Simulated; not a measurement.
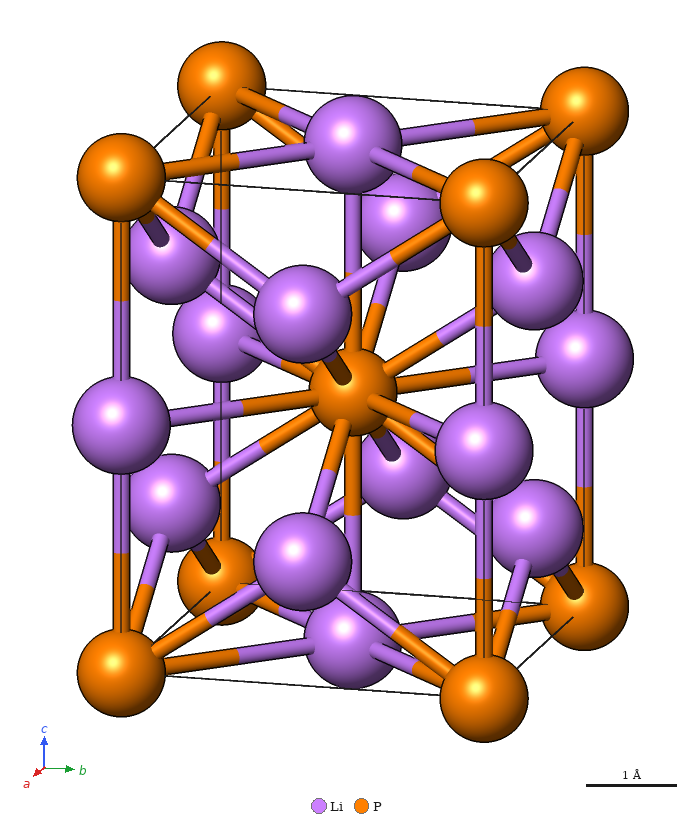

Structure drawing (ball-and-stick), viewed slightly off an axis. Thin lines show the conventional unit cell, with boundary atoms drawn in all their periodic places.

Li3P, space group I4/mmm (No. 139), a = 4.194 Å, b = 4.194 Å, c = 5.704 Å, α = 90.00°, β = 90.00°, γ = 90.00°. Origin of the cell: a structure type filled with these elements by a generator (whether the compound takes this form wasn't checked). The cell was then strained or its atoms displaced on purpose. The program was used for an electronic-structure calculation on it.

This one geometry was computed with an electronic-structure code (DFT, plane waves, PAW) at three levels of theory: PBE, HSE06 and r2SCAN. It was relaxed with r2SCAN and then strained.

### How does the band gap change with the level of theory?

PBE: a gap of 1.41 eV, indirect; r2SCAN: a gap of 1.83 eV, indirect; HSE06: a gap of 2.05 eV, indirect.

### Collect the results in a table.

| level | cutoff (eV) | k-mesh of the run's cell | gap (eV) | pressure (GPa) |
| --- | --- | --- | --- | --- |
| PBE | 420 | 8×8×8 | 1.41 | 2.0 |
| HSE06 | 420 | 6×6×6 | 2.05 | 1.3 |
| r2SCAN | 500 | 8×8×8 | 1.83 | 2.0 |

Gaps are taken on the k-mesh or band path of each run.

Wall-clock times with 4 atoms in the input: PBE single point, 0.79 s; r2SCAN single point, 1.9 s; HSE06 single point, 27 s. They ran on 4 threads (processor not recorded). This isn't a like-for-like benchmark. The program was a development build.
